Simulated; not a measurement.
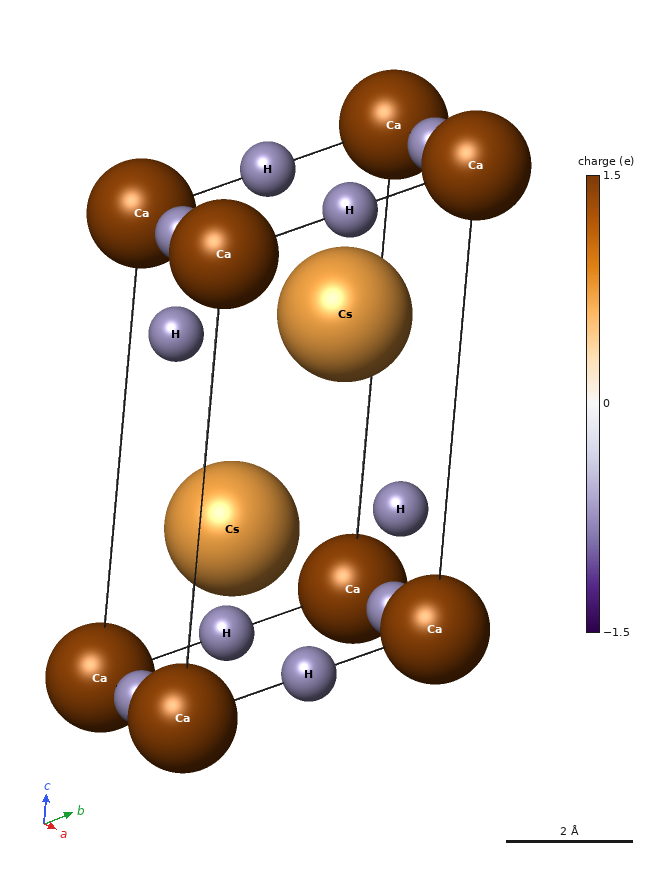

A spheres-only rendering, viewed slightly off an axis. One simulation cell is framed, with atoms on its boundary repeated. The atoms of this Cs2CaH4 cell are coloured by their Bader charge.

Computational set-up: unnamed code, DFT, PAW plane waves, PBE, plane-wave cutoff 420 eV, a 6×6×6 k-point grid, Fermi-Dirac smearing of 0.013 eV, no spin polarisation.

Give the charges by element.

Answer. Most positive: Ca; most negative: H. Charges: about Cs +0.7 e; Ca +1.4 e; H -0.7 e.

About the cell: it is a generated cell, made by putting these elements into a known structure type (the compound may or may not exist in this form), and it is unrelaxed. The program was used for an electronic-structure calculation on it.

At this level of theory the cell isn't at rest (compressed, at 4 GPa and forces up to 0.9 eV/Å), so its distances can differ from those at equilibrium, the more so the softer the solid.

Timing: the run behind this (7 atoms in its input) took 54 s of wall time on one thread (processor not recorded). The program was a development build.
